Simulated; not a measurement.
# GdTe (rocksalt): the equilibrium volume

Aim: the volume at which the pressure of GdTe (rocksalt) vanishes. This structure was made by substitution into a known type, so it needn't be the compound's stable form.

Program: an electronic-structure code. Level of theory: DFT PBE+U (U_eff = 6 eV on Gd 4f), scalar-relativistic, plane waves, PAW. These are calculated values, not measurements.

6 further runs of the same task are left out: 5 that didn't finish, 1 set aside as unsound or not needed.

## Step 1: Starting point

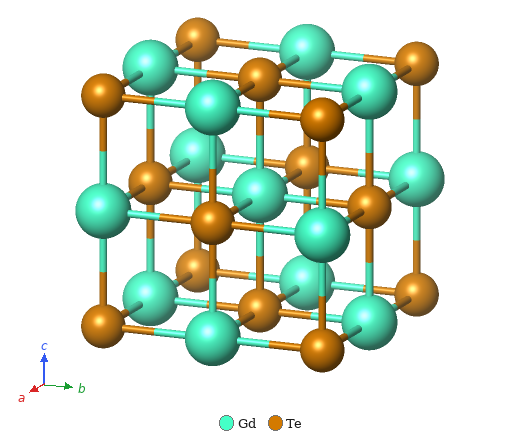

Start, viewed slightly off an axis; gadolinium teal, tellurium orange. Atoms on the faces are drawn again on the opposite ones. The cell drawn here is the conventional one.

As a file:

```cif
data_structure
_symmetry_space_group_name_H-M 'P 1'
_symmetry_Int_Tables_number 1
_cell_length_a 4.3954
_cell_length_b 4.3954
_cell_length_c 4.3954
_cell_angle_alpha 60.000
_cell_angle_beta 60.000
_cell_angle_gamma 60.000
_cell_volume 60.04
loop_
_atom_site_label
_atom_site_type_symbol
_atom_site_fract_x
_atom_site_fract_y
_atom_site_fract_z
_atom_site_occupancy
Gd1 Gd 0.50000 0.50000 0.50000 1
Te1 Te 0.00000 0.00000 0.00000 1
```

Starting moments: Gd 7.00 μB.

## Step 2: Seeding the open shells on a coarse mesh

input.yaml

```yaml
crystal:
  lattice:
    - [0.0, 3.108, 3.108]
    - [3.108, 0.0, 3.108]
    - [3.108, 3.108, 0.0]
  atoms:
    - { symbol: Gd, position: [0.5, 0.5, 0.5], spin: 7.0 }
    - { symbol: Te, position: [0.0, 0.0, 0.0] }
basis:
  ecutwfc: 420
  ecutrho_ratio: 4
kpoints:
  mp_grid: { grid: [4, 4, 4] }
hamiltonian:
  xc: pbe
  hubbard: { sites: [{ species: Gd, l: f, u_eff: 6.0 }] }
scf:
  occupations: { method: gaussian, width: 0.05 }
output:
  forces: true
  stress: true
  eigenvalues: true
  populations: true
  hubbard: { sites: [{ species: Gd, l: f }] }
magnetization:
  spin_polarized: true
```

The run is started by

```
$ dft run input.yaml --threads 2 --pin off --max-ram 2662MiB --backend cpu --events-out ev --progress --plain --runs-dir out
```

What it wrote:

```text
Warning: RAYON_NUM_THREADS=2 ignored (pool sized by the plan → 2); use --threads N
Gd: projections on atomic orbitals take those of the free atom [Kr 4d10] 4f7 5s2 5p6 5d1 6s2, of charge +0.00 (hamiltonian.pseudopotentials.projection_atoms); the dataset's partial waves leave at most 2.5e-4 of an orbital's norm unspanned inside its sphere
Te: projections on atomic orbitals take those of the free atom [Kr] 4d10 5s2 5p4, of charge +0.00 (hamiltonian.pseudopotentials.projection_atoms); the dataset's partial waves leave at most 7.8e-6 of an orbital's norm unspanned inside its sphere
Engine: dft, aarch64-unknown-linux-gnu
Pseudopotentials: kind: paw
Pseudopotential: Gd, paw, valence charge 18, recommended cutoff 420 eV (normal), Gd.paw
Pseudopotential: Te, paw, valence charge 16, recommended cutoff 420 eV (normal), Te.paw
Functional definition: PBE
  parameter kappa = 0.804
  parameter beta = 0.06672455060314922
  exchange = pbe_x(kappa = kappa, mu = beta*pi^2/3)
  correlation = pbe_c(beta = beta)
Crystal: 2 atoms, lattice volume = 60.044 Å³
Basis set: ecut = 420 eV, 1211 PW (Γ), exchange–correlation on 60×60×60 points (8 copies of the dense FFT grid, shifted against one another)
Bands: 25, of which v1, the nominal top of the filled ones, is band 17 counted from 1 (16 counted from 0)
Symmetry: 48 space group operations
Space group: Fm-3m (ITA 225), of the structure as read, at distance tolerance 3.9e-5 Å
Magnetic group: BNS 225.116 (UNI 1618), of the structure as read, at distance tolerance 3.9e-5 Å
k-points: 8 of 64
Non-local potential: Gd, projectors of the file, l = 0: 3, l = 1: 2, l = 2: 2, l = 3: 3
Non-local potential: Te, projectors of the file, l = 0: 2, l = 1: 2, l = 2: 2, l = 3: 2
PAW form: soft (Blöchl's): semilocal exchange-correlation on the pseudo side does not see the compensation charge
PAW one-centre angular grid: Gd, 590 points (default); XC on 64 Gauss nodes
PAW one-centre angular grid: Te, 590 points (default); XC on 64 Gauss nodes
Initial density: superposition of atomic densities (chi_scale 0.1, normalization cell, long waves kept (reshape's long-wave potential 0.00 eV rms))
Starting moments: Σ|m| = 7 μB on 1 of 2 sites
Initial wavefunctions: pseudopotential atomic-orbital guess
Functional: x = pbe(κ = 0.804, μ = 0.2195149727645171), c = pbe(β = 0.06672455060314922)
SCF iter   1: F=—  HF=-16314.788477 eV  |F-HF|=—  |Δ(HF+E_count)|=         —  Δρ=3.11e-2 (↑3.11e-2 ↓2.22e-2)  dr2=1.85e0  dr2_m=1.84e-1  M=7.124 μB ∫|m|=7.183 μB  β_m=0.30  ethr=3.10e-3  ⟨swp⟩=5.6  Hψ=1720  notcnv=0
Mixer restart at iter 1: flushing history
preconditioner: auto → none  [insulator: Δε(μ)=0.103 eV  Ē_g=8.691 eV  σ=0.050 eV  W_gap=0.77  n_scr=14 (ndim 8)  ℏωp=19.2 eV  f_vac=0.000  D(μ)=3.29/eV (n_scr^D=26)  ε∞_Penn≈5.9]
SCF iter   2: F=—  HF=-16314.120834 eV  |F-HF|=—  |Δ(HF+E_count)|=   6.68e-1  Δρ=2.35e-2 (↑1.28e-2 ↓2.35e-2)  dr2=1.45e-1  dr2_m=1.42e-1  M=7.125 μB ∫|m|=7.193 μB  β_m=0.36  ethr=3.10e-3  ⟨swp⟩=4.0  Hψ=1011  notcnv=0  defer=18
SCF iter   3: F=—  HF=-16314.312286 eV  |F-HF|=—  |Δ(HF+E_count)|=   1.91e-1  Δρ=1.73e-2 (↑9.77e-3 ↓1.73e-2)  dr2=4.06e-2  dr2_m=8.91e-2  M=7.125 μB ∫|m|=7.205 μB  β_m=0.45  ethr=4.26e-4  ⟨swp⟩=2.8  Hψ=760  notcnv=0  defer=18
SCF iter   4: F=—  HF=-16314.612386 eV  |F-HF|=—  |Δ(HF+E_count)|=   3.00e-1  Δρ=9.64e-3 (↑2.68e-3 ↓9.64e-3)  dr2=3.38e-2  dr2_m=1.61e-2  M=7.125 μB ∫|m|=7.230 μB  β_m=0.57  ethr=1.19e-4  ⟨swp⟩=2.4  Hψ=821  notcnv=0  defer=18
SCF iter   5: F=—  HF=-16314.704139 eV  |F-HF|=—  |Δ(HF+E_count)|=   9.18e-2  Δρ=2.50e-3 (↑8.76e-4 ↓2.50e-3)  dr2=3.68e-3  dr2_m=9.55e-4  M=7.125 μB ∫|m|=7.239 μB  β_m=0.61  ethr=9.94e-5  ⟨swp⟩=3.1  Hψ=911  notcnv=0  defer=17
SCF iter   6: F=—  HF=-16314.704975 eV  |F-HF|=—  |Δ(HF+E_count)|=   8.36e-4  Δρ=5.20e-4 (↑1.52e-4 ↓5.20e-4)  dr2=1.42e-4  dr2_m=3.61e-5  M=7.125 μB ∫|m|=7.236 μB  β_m=0.74  ethr=1.08e-5  ⟨swp⟩=2.2  Hψ=787  notcnv=0  defer=17
SCF iter   7: F=—  HF=-16314.705539 eV  |F-HF|=—  |Δ(HF+E_count)|=   5.64e-4  Δρ=1.28e-4 (↑2.98e-5 ↓1.28e-4)  dr2=9.38e-6  dr2_m=2.22e-6  M=7.125 μB ∫|m|=7.235 μB  β_m=0.86  ethr=4.17e-7  ⟨swp⟩=2.0  Hψ=688  notcnv=0  defer=17
SCF iter   8: F=—  HF=-16314.705570 eV  |F-HF|=—  |Δ(HF+E_count)|=   3.19e-5  Δρ=1.94e-5 (↑4.63e-6 ↓1.94e-5)  dr2=1.58e-7  dr2_m=6.74e-8  M=7.125 μB ∫|m|=7.235 μB  β_m=0.89  ethr=2.76e-8  ⟨swp⟩=2.0  Hψ=673  notcnv=0  defer=17
SCF iter   9: F=—  HF=-16314.705571 eV  |F-HF|=—  |Δ(HF+E_count)|=   7.05e-7  Δρ=1.37e-6 (↑9.51e-7 ↓1.37e-6)  dr2=7.93e-10  dr2_m=5.81e-10  M=7.125 μB ∫|m|=7.235 μB  β_m=0.87  ethr=4.66e-10  ⟨swp⟩=2.1  Hψ=675  notcnv=0  defer=17
SCF iter  10: F=-16314.705571 eV  HF=-16314.705571 eV  |F-HF|=6.11e-10  |Δ(HF+E_count)|=   3.23e-9  Δρ=1.16e-6 (↑2.35e-7 ↓1.16e-6)  dr2=6.88e-10  dr2_m=2.13e-10  M=7.125 μB ∫|m|=7.235 μB  ethr=2.33e-12  ⟨swp⟩=5.6  Hψ=1476  notcnv=0
SCF 1 converged in 10 iterations: F = -16314.705571 eV  dr2 = 6.88e-10
SCF converged after 10 iterations
Magnetization: 7.1250 μB (20.5625 up, 13.4375 down)
Absolute magnetization: 7.2352 μB (∫|ρ↑−ρ↓|, with the PAW one-centre terms)
Spin contamination: 0.0111 ħ² per cell (⟨S²⟩ above its minimum at these occupations)
Per-site moments (μB) at R_I (Å): [(7.080619465078063, 1.28205), (-0.050416282576832026, 1.28205)]
Free energy (F): -16314.705571 eV
Harris-Foulkes:  -16314.705571 eV  (|F-HF|=6.11e-10)
Internal energy: -16314.701767 eV  (E = F + TS)
E sigma→0 (E₀):  -16314.703669 eV
Entropy (-TS):   -0.003804 eV (-1.902 meV/atom)
Fermi energy:    13.036440 eV
--- Per-component energies (eV) ---
  E_band       = -274.773017
  E_kinetic    = 586.280555
  E_local      = -3225.160518  (includes V_loc(G=0)·N_el)
  E_nonlocal   = -24.419295
  E_hartree    = 1625.654765
  E_xc         = -359.478558
  E_vxc        = -359.717808  (∫ρ·V_xc dr)
  E_hubbard    = 0.097482  (on-site DFT+U / exact-exchange correction)
  E_vhub       = -20.889179  (the Hubbard potential's part of the band-sum identity)
  E_paw        = -11110.542551  (= ΣΔE_a)
  E_vpaw       = -482.174713  (= ΣTr[D̂ρ^β])
  E_aug_tail   = -0.000185  (compensation charges beyond the density's cutoff)
  E_ewald      = -3807.133462
  E_smearing   = -0.003804  (= −TS)
  E_closure    = 0.000000  (closes the sum)
  Σ components = -16314.705571   (vs F -16314.705571, Δ=0.00e0)
--- Forces (eV/Å), atoms counted from 1 ---
  atom   1  Gd     0.00000000    -0.00000000     0.00000000
  atom   2  Te    -0.00000000    -0.00000000    -0.00000000
  max |Σ_I F_I| component: 1.72e-26 eV/Å
--- Stress (GPa, compression-positive) ---
        0.439892      -0.000000       0.000000
       -0.000000       0.439892      -0.000000
       -0.000000      -0.000000       0.439892
  P = ⅓ Tr σ = 0.4399 GPa (4.399 kbar)
--- Band table (eV; the first three rows and the last of 16) ---
  k-point 0 ↑: bands = ["-33.5312", "-24.6456", "-24.6456", "-24.6203", "-24.6203", "-24.6203", "-10.8585", "-10.8585", "-10.8585", "0.0943", "3.7277", "3.7277", "3.7277", "3.7571", "3.7868", "3.7868", "3.7868", "11.0514", "11.0514", "11.0514", "12.6214", "12.6214", "12.6214", "13.1923", "13.1923"]
  k-point 1 ↑: bands = ["-33.5291", "-24.6460", "-24.6460", "-24.6201", "-24.6199", "-24.6199", "-10.9255", "-10.8602", "-10.8602", "0.5598", "3.7470", "3.7470", "3.7514", "3.7687", "3.7738", "3.7738", "3.7876", "8.5109", "9.6607", "9.6607", "13.1808", "13.4155", "13.4155", "15.5241", "15.5241"]
  k-point 2 ↑: bands = ["-33.5270", "-24.6464", "-24.6464", "-24.6199", "-24.6195", "-24.6195", "-10.9907", "-10.8619", "-10.8619", "1.1152", "3.7567", "3.7567", "3.7719", "3.7719", "3.7739", "3.7884", "3.8277", "6.9239", "8.9308", "8.9308", "14.5930", "14.5930", "14.7532", "14.8382", "17.8806"]
  k-point 7 ↓: bands = ["-30.4081", "-24.6553", "-24.6533", "-24.6300", "-24.6300", "-24.6290", "-8.6778", "-8.6778", "-8.6425", "1.0040", "8.7039", "8.8705", "8.8705", "14.0436", "14.0436", "14.9270", "14.9868", "14.9917", "14.9917", "15.0875", "15.1950", "15.2863", "15.2863", "16.4044", "16.4416"]
Occupation matrices written to <dir>
--- Löwdin populations: 2 sites ---
  site symbol       q [e]    m [muB]
     0     Gd     17.8774     7.2018
     1     Te     16.0473    -0.0720
  spilling = 0.002213 (of n_electrons = 34.000000)
--- Occupation matrices: 1 shell (run DFT+U table (all-electron-ortho-atomic); ε = 6.00e-4) ---
  Gd0 f_4F: site group Oh (m-3m)
  Gd0 f_4F up     Tr n = 6.9977  λ = 1.000 1.000 1.000 1.000 1.000 1.000 1.000  [7× z3 0.14 (T1u 0.43) T1u(0.43)]
  Gd0 f_4F dn     Tr n = 0.0303  λ = 0.002 0.003 0.003 0.003 0.006 0.006 0.006  [xyz 1.00 (A2u 1.00) A2u(1.00) | 3× z(x2-y2) 0.33 (T2u 1.00) T2u(1.00) | 3× z3 0.33 (T1u 1.00) T1u(1.00)]
  Tr n, λ and their labels are of the run-group-symmetrised matrices; stabiliser: 48 of 96 elements of G0×{1,Θ} (closed), max defect 4.0e-15 at τ = 1.3e-4
```

Run time: 2.5 s. Hardware: 2 threads of Arm Neoverse V1, shared host; peak memory 0.38 GiB.

In short: volume 30.022 Å³/atom, pressure 0.44 GPa, a metal on this mesh, moments in the atoms' spheres Gd 7.08; Te -0.05 μB.

## Step 3: The same volume on a finer mesh

Changes to input.yaml since step 2:

```diff
@@ -12,3 +12,3 @@
 kpoints:
-  mp_grid: { grid: [4, 4, 4] }
+  mp_grid: { grid: [8, 8, 8] }
 hamiltonian:
@@ -18,2 +18,3 @@
   occupations: { method: gaussian, width: 0.05 }
+  lower_state_search: "off"
 output:
@@ -26 +27,7 @@
   spin_polarized: true
+checkpoint:
+  read: start.run
+  write: ck
+  compress: false
+  write_wavefunctions: false
+  write_every: 100000
```

start.run holds the state that an earlier run reached from these same starting moments.

The run is started by

```
$ dft run input.yaml --threads 2 --pin off --max-ram 2662MiB --backend cpu --events-out ev --progress --plain --runs-dir out
```

What it wrote:

```text
Warning: RAYON_NUM_THREADS=2 ignored (pool sized by the plan → 2); use --threads N
Gd: projections on atomic orbitals take those of the free atom [Kr 4d10] 4f7 5s2 5p6 5d1 6s2, of charge +0.00 (hamiltonian.pseudopotentials.projection_atoms); the dataset's partial waves leave at most 2.5e-4 of an orbital's norm unspanned inside its sphere
Te: projections on atomic orbitals take those of the free atom [Kr] 4d10 5s2 5p4, of charge +0.00 (hamiltonian.pseudopotentials.projection_atoms); the dataset's partial waves leave at most 7.8e-6 of an orbital's norm unspanned inside its sphere
[... 9 set-up lines as earlier in the session ...]
Crystal: 2 atoms, lattice volume = 60.044 Å³
Basis set: ecut = 420 eV, 1211 PW (Γ), exchange–correlation on 60×60×60 points (8 copies of the dense FFT grid, shifted against one another)
Bands: 25, of which v1, the nominal top of the filled ones, is band 17 counted from 1 (16 counted from 0)
[... 2 set-up lines as earlier in the session ...]
Magnetic group: BNS 225.116 (UNI 1618), of the structure as read, at distance tolerance 3.9e-5 Å
k-points: 29 of 512
[... 5 set-up lines as earlier in the session ...]
Initial density: read from a saved state, or passed on in memory by an earlier SCF of this step, an earlier step, the calling program or the single point that the run made first
Stability of the state it starts from, as read at its close in the collinear treatment: not read negative (Ritz values of 1 − χ₀K, real part plus size of imaginary part, from 0.65 to 0.68, by its mixing steps under the symmetry group of the SCF that read it); its run was given moments
Starting moments: Σ|m| = 7 μB on 1 of 2 sites; this step starts from the density that it was given
[... 2 set-up lines as earlier in the session ...]
iter 1 solved again at ethr=1.72e-6 eV; its pass at ethr=3.10e-3 eV (dr2=5.86e-4 eV) is discarded
SCF iter   1: F=—  HF=-16314.700393 eV  |F-HF|=—  |Δ(HF+E_count)|=         —  Δρ=1.61e-3 (↑1.61e-3 ↓1.27e-3)  dr2=5.45e-4  dr2_m=1.06e-3  M=7.262 μB ∫|m|=7.336 μB  β_m=0.30  ethr=1.72e-6  ⟨swp⟩=2.2  Hψ=17788  notcnv=0
automatic band count: the SCF goes on with 29 bands, as 25 were too few: the levels above may hold too much charge
preconditioner: auto → none  [insulator: Δε(μ)=0.127 eV  Ē_g=10.754 eV  σ=0.050 eV  W_gap=0.54  n_scr=14 (ndim 8)  ℏωp=19.2 eV  f_vac=0.000  D(μ)=1.13/eV (n_scr^D=8)  ε∞_Penn≈4.2]
SCF iter   2: F=—  HF=-16314.701481 eV  |F-HF|=—  |Δ(HF+E_count)|=   1.09e-3  Δρ=1.11e-3 (↑1.11e-3 ↓9.23e-4)  dr2=1.70e-4  dr2_m=5.27e-4  M=7.262 μB ∫|m|=7.340 μB  β_m=0.57  ethr=1.60e-6  ⟨swp⟩=1.7  Hψ=1759  notcnv=0
SCF iter   3: F=—  HF=-16314.702840 eV  |F-HF|=—  |Δ(HF+E_count)|=   1.36e-3  Δρ=2.69e-4 (↑2.69e-4 ↓1.94e-4)  dr2=4.20e-5  dr2_m=2.58e-5  M=7.267 μB ∫|m|=7.353 μB  β_m=0.53  ethr=4.99e-7  ⟨swp⟩=2.2  Hψ=2841  notcnv=0
SCF iter   4: F=—  HF=-16314.702919 eV  |F-HF|=—  |Δ(HF+E_count)|=   7.91e-5  Δρ=1.04e-4 (↑1.04e-4 ↓1.01e-4)  dr2=7.73e-7  dr2_m=5.66e-6  M=7.270 μB ∫|m|=7.358 μB  β_m=0.65  ethr=1.23e-7  ⟨swp⟩=2.7  Hψ=2715  notcnv=0
SCF iter   5: F=—  HF=-16314.702945 eV  |F-HF|=—  |Δ(HF+E_count)|=   2.63e-5  Δρ=4.12e-5 (↑3.28e-5 ↓4.12e-5)  dr2=1.26e-7  dr2_m=7.28e-7  M=7.272 μB ∫|m|=7.361 μB  β_m=0.73  ethr=2.94e-10  ⟨swp⟩=8.8  Hψ=9183  notcnv=0
SCF iter   6: F=-16314.702949 eV  HF=-16314.702949 eV  |F-HF|=4.34e-8  |Δ(HF+E_count)|=   4.07e-6  Δρ=8.96e-6 (↑8.96e-6 ↓6.58e-6)  dr2=3.42e-8  dr2_m=2.60e-8  M=7.273 μB ∫|m|=7.363 μB  ethr=2.94e-10  ⟨swp⟩=7.3  Hψ=8172  notcnv=0
SCF 1 converged in 6 iterations: F = -16314.702949 eV  dr2 = 3.42e-8
SCF converged after 6 iterations
Magnetization: 7.2734 μB (20.6367 up, 13.3633 down)
Absolute magnetization: 7.3638 μB (∫|ρ↑−ρ↓|, with the PAW one-centre terms)
Spin contamination: 0.0119 ħ² per cell (⟨S²⟩ above its minimum at these occupations)
Per-site moments (μB) at R_I (Å): [(7.141918103590715, 1.28205), (-0.04299092968785646, 1.28205)]
Free energy (F): -16314.702949 eV
Harris-Foulkes:  -16314.702949 eV  (|F-HF|=4.34e-8)
Internal energy: -16314.701108 eV  (E = F + TS)
E sigma→0 (E₀):  -16314.702029 eV
Entropy (-TS):   -0.001841 eV (-0.920 meV/atom)
Fermi energy:    13.108779 eV
--- Per-component energies (eV) ---
  E_band       = -274.490111
  E_kinetic    = 586.735690
  E_local      = -3225.532408  (includes V_loc(G=0)·N_el)
  E_nonlocal   = -24.749163
  E_hartree    = 1625.923996
  E_xc         = -359.632658
  E_vxc        = -359.918663  (∫ρ·V_xc dr)
  E_hubbard    = 0.082456  (on-site DFT+U / exact-exchange correction)
  E_vhub       = -20.904077  (the Hubbard potential's part of the band-sum identity)
  E_paw        = -11110.395373  (= ΣΔE_a)
  E_vpaw       = -481.982429  (= ΣTr[D̂ρ^β])
  E_aug_tail   = -0.000185  (compensation charges beyond the density's cutoff)
  E_ewald      = -3807.133462
  E_smearing   = -0.001841  (= −TS)
  E_closure    = 0.000000  (closes the sum)
  Σ components = -16314.702949   (vs F -16314.702949, Δ=0.00e0)
--- Forces (eV/Å), atoms counted from 1 ---
  atom   1  Gd    -0.00000000    -0.00000000    -0.00000000
  atom   2  Te    -0.00000000     0.00000000    -0.00000000
  max |Σ_I F_I| component: 8.08e-27 eV/Å
--- Stress (GPa, compression-positive) ---
        0.544734      -0.000000       0.000000
        0.000000       0.544734       0.000000
       -0.000000       0.000000       0.544734
  P = ⅓ Tr σ = 0.5447 GPa (5.447 kbar)
--- Band table (eV; the first three rows and the last of 58) ---
  k-point 0 ↑: bands = ["-33.5157", "-24.6490", "-24.6490", "-24.6239", "-24.6239", "-24.6239", "-10.8501", "-10.8501", "-10.8501", "0.0824", "3.7389", "3.7389", "3.7389", "3.7668", "3.7974", "3.7974", "3.7974", "11.0435", "11.0435", "11.0435", "12.5904", "12.5904", "12.5904", "13.1858", "13.1858", "14.1492", "18.4325", "23.6795", "23.6795"]
  k-point 1 ↑: bands = ["-33.5151", "-24.6491", "-24.6491", "-24.6238", "-24.6238", "-24.6238", "-10.8700", "-10.8506", "-10.8506", "0.2124", "3.7437", "3.7445", "3.7445", "3.7699", "3.7935", "3.7935", "3.7977", "9.9885", "10.4574", "10.4574", "12.8340", "12.8340", "12.8487", "13.9819", "13.9819", "15.1077", "18.9095", "21.6577", "22.3549"]
  k-point 2 ↑: bands = ["-33.5136", "-24.6494", "-24.6494", "-24.6237", "-24.6235", "-24.6235", "-10.9175", "-10.8518", "-10.8518", "0.5499", "3.7583", "3.7583", "3.7622", "3.7787", "3.7843", "3.7843", "3.7982", "8.4908", "9.6507", "9.6507", "13.1489", "13.3886", "13.3886", "15.5174", "15.5174", "16.5891", "19.2057", "20.6121", "20.6121"]
  k-point 28 ↓: bands = ["-30.3638", "-24.6580", "-24.6560", "-24.6326", "-24.6326", "-24.6315", "-8.6277", "-8.6277", "-8.5926", "1.0061", "8.7205", "8.8921", "8.8921", "14.0913", "14.0913", "14.9635", "15.0148", "15.0215", "15.0215", "15.1157", "15.2297", "15.3198", "15.3198", "16.4416", "16.5092", "19.7097", "20.0570", "20.6420", "20.6420"]
Occupation matrices written to <dir>
--- Löwdin populations: 2 sites ---
  site symbol       q [e]    m [muB]
     0     Gd     17.8795     7.3386
     1     Te     16.0493    -0.0696
  spilling = 0.002094 (of n_electrons = 34.000000)
--- Occupation matrices: 1 shell (run DFT+U table (all-electron-ortho-atomic); ε = 5.49e-4) ---
  Gd0 f_4F: site group Oh (m-3m)
  Gd0 f_4F up     Tr n = 6.9977  λ = 1.000 1.000 1.000 1.000 1.000 1.000 1.000  [7× z3 0.14 (T1u 0.43) T1u(0.43)]
  Gd0 f_4F dn     Tr n = 0.0253  λ = 0.002 0.002 0.002 0.002 0.005 0.005 0.005  [xyz 1.00 (A2u 1.00) A2u(1.00) | 3× z(x2-y2) 0.33 (T2u 1.00) T2u(1.00) | 3× z3 0.33 (T1u 1.00) T1u(1.00)]
  Tr n, λ and their labels are of the run-group-symmetrised matrices; stabiliser: 48 of 96 elements of G0×{1,Θ} (closed), max defect 3.9e-15 at τ = 1.2e-4
```

Wall time 5 s (2 threads of Arm Neoverse V1, shared host); peak memory 0.43 GiB.

In short: volume 30.022 Å³/atom, pressure 0.54 GPa, metallic, moments in the atoms' spheres Gd 7.14 μB.

[end of part 1 of 3]
